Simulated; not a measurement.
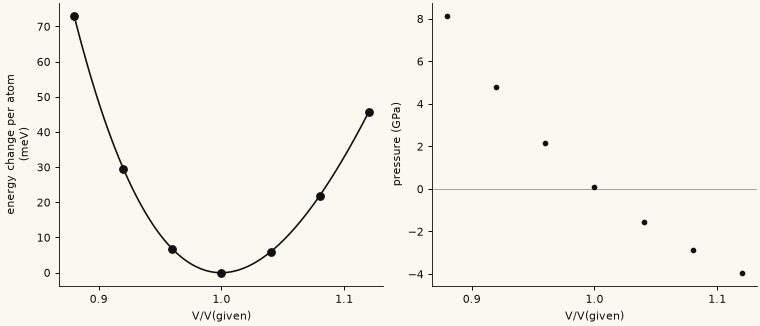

The plot gives the computed energy change per atom and pressure against V/V(given) for Sn, space group P6_3/mmc (No. 194).

Cell as given: a = 3.377 Å, b = 3.377 Å, c = 5.615 Å, α = 90.00°, β = 90.00°, γ = 120.00°; 2 atoms.

Calculation: plane-wave DFT, scalar-relativistic PAW made under PBE with cores redone for the functional, no dispersion; the given relaxed cell is scaled uniformly, energy at zero smearing counts from the unscaled cell, pressure at the given Fermi-Dirac smearing is positive in compression. Level: PBE, no spin polarisation.

| setting | value |
| --- | --- |
| wave cutoff | 420 eV |
| smearing width | 0.1 eV |
| k mesh | 12×12×7 |

V(given) is 27.73 Å³/atom.

Tabulate the plotted points.

| V/V(given) | energy change per atom (meV) | pressure (GPa) |
| --- | --- | --- |
| 0.88 | 73.05 | 8.14 |
| 0.92 | 29.60 | 4.79 |
| 0.96 | 6.75 | 2.15 |
| 1.00 | 0.00 | 0.08 |
| 1.04 | 5.89 | −1.57 |
| 1.08 | 21.79 | −2.89 |
| 1.12 | 45.69 | −3.94 |

Cost: 7 timed runs behind this (PBE equation of state; inputs of 2 atoms) needed 4.9 to 8.6 s of wall time each (median 6 s), on one thread of Intel Xeon Platinum 8259CL (Skylake/Cascade Lake). The hosts were shared with other jobs. The program was a development build.
